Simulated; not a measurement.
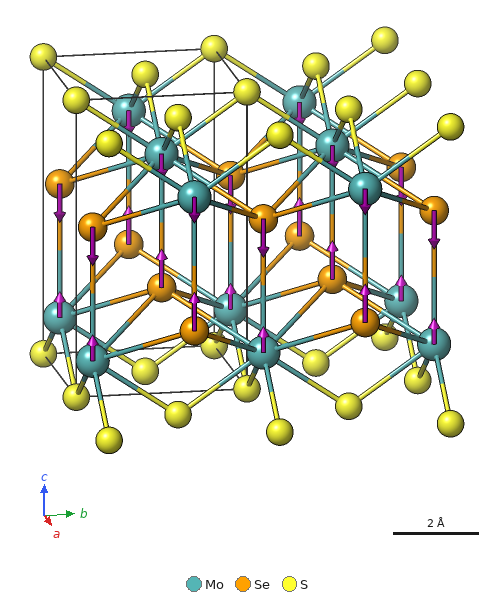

This is a relaxation of a crystal of MoSeS (built on the CaClF-129 type type). The starting structure is drawn; purple arrows show the displacements (the part carried along by the change of the cell is left out), magnified 5 times.

The picture is a ball-and-stick view of the cell of the calculation, repeated 2 × 2 × 1 with one cell outlined, seen slightly off an axis.

Method: DFT, PBEsol, plane waves, PAW.

Input file:
```yaml
crystal:
  lattice:
    - [4.1345091, 0.0, 0.0]
    - [0.0, 4.1345091, 0.0]
    - [0.0, 0.0, 7.29810975]
  atoms:
    - { symbol: Mo, position: [0.0, 0.5, 0.80483219] }
    - { symbol: Mo, position: [0.5, 0.0, 0.19516781] }
    - { symbol: Se, position: [0.5, 0.0, 0.64509582] }
    - { symbol: Se, position: [0.0, 0.5, 0.35490418] }
    - { symbol: S, position: [0.5, 0.5, 0.0] }
    - { symbol: S, position: [0.0, 0.0, 0.0] }
kpoints:
  mp_grid: { grid: [6, 6, 4] }
hamiltonian:
  xc: pbesol
scf:
  occupations: { method: fermi_dirac, width: 0.03 }
relax:
  f_tol: 0.01
  cell: {}
  max_steps: 120
```

Launched with:
```bash
dft run input.yaml --threads 2 --pin off --max-ram 2211MiB --backend cpu --events-out ev --progress --plain --runs-dir out
```

Q: What did the optimiser do to the structure, and how much energy did it gain?

A: The largest moves relative to the cell, 0.19 Å, are those of Se3 and Se4. Se3 goes along −c. By element the largest moves are Se 0.19 Å, Mo 0.13 Å. S stays in place. The drawn cell changes as follows: a = b 4.135 → 3.883 Å (−6.1 %), c 7.298 → 6.631 Å (−9.1 %); the volume changes by −19.9 %. Among the contacts that change: Mo1–Se4 3.284 → 2.659 Å, Se3–Se4 3.610 → 3.147 Å, Mo1–Se3 3.147 → 2.966 Å, Mo1–S5 2.510 → 2.408 Å. Among the angles between lasting bonds that change: Mo1–S6–Mo1 110.9° → 107.4°. The space group stays P4/nmm (No. 129). The energy falls by 313 meV per atom in 6 accepted moves (7 points after the start). Largest force component: 0.44 eV/Å at the start, 0.0021 eV/Å at the end. The pressure goes from −17.69 to 0.02 GPa. At 1 point the geometry stayed and the basis and grid were re-selected for the new cell (energy shift of 0.4 meV per atom at most each time).

Run time: the PBEsol relaxation behind this (6 atoms in its input) needed 33 s of wall time on 2 threads of Arm Neoverse V2, with a peak memory of 0.48 GiB. The host was shared with other jobs. The program was a development build.
